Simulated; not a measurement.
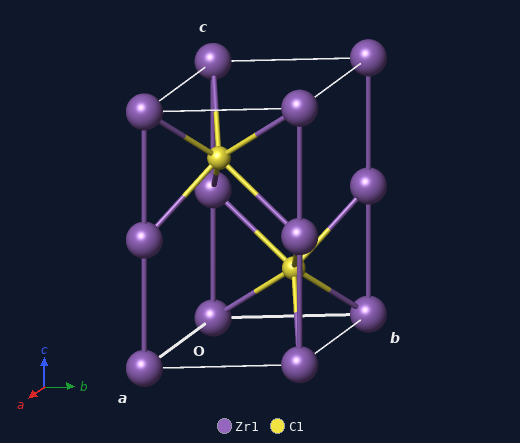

Crystal: ZrC, the geometry relaxed at fixed volume with DFT PBEsol, scalar-relativistic, plane waves, PAW; the starting structure was generated, so it need not be a known form of this composition. One unit cell; atoms that symmetry makes equivalent share a colour (atoms on faces, edges and corners are repeated). Symmetry computed with spglib at a tolerance of 0.002 Å; standard conventional cell.

a = 3.318 Å, b = 3.318 Å, c = 5.861 Å, α = 90.00°, β = 90.00°, γ = 120.00°; space group No. 194, P6_3/mmc.

One atom of each site: Zr1 (0, 0, 0); C1 (1/3, 2/3, 1/4).

**Give the multiplicity, Wyckoff letter and site symmetry of each site.**

```json
{"site": "Zr1", "Wyckoff": "2a", "symmetry": "-3m."}
{"site": "C1", "Wyckoff": "2c", "symmetry": "-6m2"}
```

**How many free positional parameters does the structure have?**

0: Zr1 0, C1 0.

The PBEsol fixed-volume relaxation behind this (4 atoms in its input) took 9.3 s of wall time on 4 threads (processor not recorded). The program was a development build.
